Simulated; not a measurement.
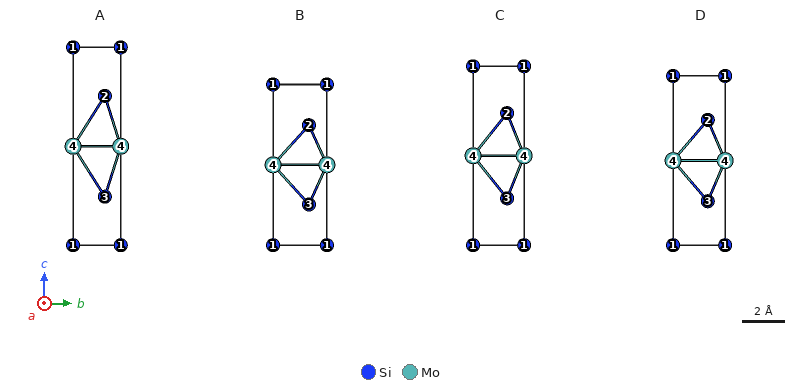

4 geometries from one relaxation of crystalline Si3Mo (a generated structure, set up in P-6m2) (coarse preliminary run), in shuffled order. A ball-and-stick model of the cell of the calculation, seen along the a axis.

All numbers below come from DFT PBE, scalar-relativistic, plane waves, PAW. (plane-wave cutoff 420 eV; k-point mesh 6 × 6 × 2; occupations gaussian; smearing width 0.1 eV; no spin polarisation; cell and atoms relaxed; force threshold 0.04 eV/Å; at most 70 steps)

Question: Put them in the order of the run, from the start to the converged end.

Answer: A, C, D, B. They are steps 0, 2, 3, 8, at +316 meV per atom, +128 meV per atom, +46.9 meV per atom relative to the last. The largest moves relative to the cell, 0.064 Å, are those of Si2 and Si3. Si2 goes along −c. Mo stays in place. The drawn cell changes as follows: a = b 2.645 → 2.987 Å (+12.9 %), c 9.503 → 7.721 Å (−18.8 %); the volume changes by +3.6 %. Near-neighbour distances that change, for instance: Mo4–Mo4 2.645 → 2.987 Å, Si1–Si1 2.645 → 2.987 Å, Si2–Mo4 2.863 → 2.568 Å. Among the angles between lasting bonds that change: Mo4–Si2–Mo4 55.0° → 71.1°. The space group stays P-6m2 (No. 187). After 6 accepted moves (8 points after the start) the energy has fallen by 316 meV per atom. The largest force component goes from 0.7 to 0.022 eV/Å. Pressure: 2.56 GPa at the start and 0.00 GPa at the end. The line search rejected the trial step at point 5 of the run, counted from 0. The SCF was repeated once at an unchanged geometry on a basis and grid sized afresh for the cell, which shifted the energy by 2.5 meV per atom at most.

Limits of the set-up: the k-point mesh may be coarse for a cell with partly filled bands.

Time and hardware: the PBE cell relaxation behind this (4 atoms in its input) needed 20 s (wall time) on one thread of Intel Xeon at 2.7 GHz, with a peak memory of 0.35 GiB. The command was `dft run input.yaml --threads 1 --pin off --max-ram 2560MiB --backend cpu --events-out ev --progress --plain --runs-dir out`. The host was shared with other jobs. The program was a development build.
